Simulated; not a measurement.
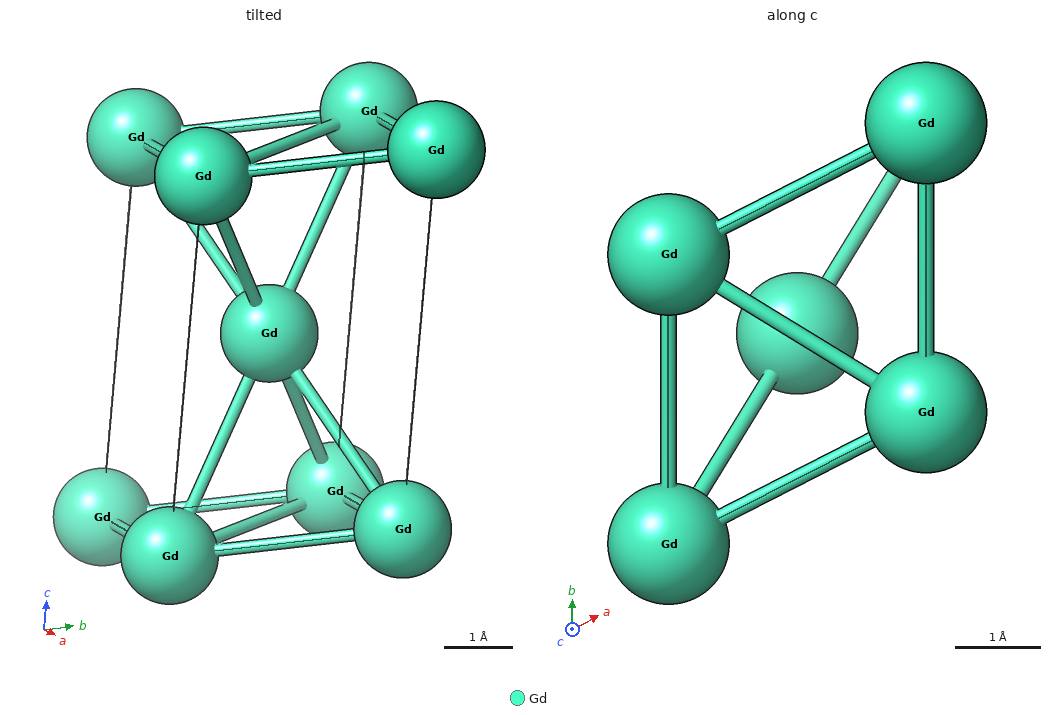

Structure drawing (ball-and-stick), viewed slightly off an axis and along the c axis. The parallelepiped is the unit cell. Cell: a = 3.59 Å, b = 3.59 Å, c = 6.23 Å, α = 73.26°, β = 73.26°, γ = 60.00°.

The cell started as a structure type filled with this element by a generator (whether the element takes this form wasn't checked). Earlier steps of the study may have refined or changed the cell and positions. A calculation with the program used it as input.

Question: What is this?

Answer: The element is gadolinium. Strictly the space group is R-3m (No. 166, within 0.01 Å). It is a distorted form of a face-centred cubic structure, space group Fm-3m (No. 225) within 0.25 Å: face-centred cubic (Cu type). The cell holds two atoms. Each Gd atom is coordinated by twelve Gd in a cuboctahedral arrangement at about 3.6 Å. The bonds build a three-dimensional framework.

Theory: DFT PBE, scalar-relativistic, plane waves, PAW. Numerical settings: cutoff 420 eV, k-points about 0.15 Å⁻¹ apart, Gaussian smearing of 0.05 eV, collinear spins.

Question: Which atoms carry magnetic moments in this run, and how do they order?

Answer: The state reached is antiferromagnetic. Sizes: Gd 7.2 μB; net moment 0.0 μB in the run's cell of 2 atoms.

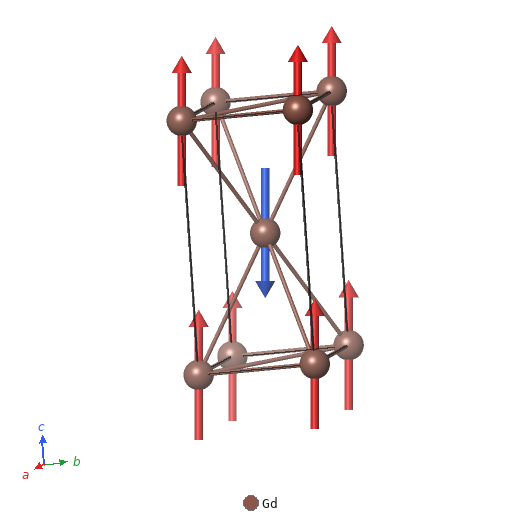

Site moments above 0.25 μB as arrows, small induced ones on non-metal atoms left out (red along the largest or up, blue against, purple across). The run's cell of 2 atoms is drawn in a reduced setting, so axes and origin can differ from the first picture.

Question: Metal, semiconductor or insulator?

Answer: No gap: in this calculation bands cross the Fermi level.

Question: Is this the optimised geometry for these settings?

Answer: Yes. All forces vanish to within 0.01 eV/Å. The pressure is -0.1 GPa, close to zero.

Timing: the run behind this (2 atoms in its input, 2 SCF iterations) took 2.9 min on 2 threads (processor not recorded). The program was a development build.
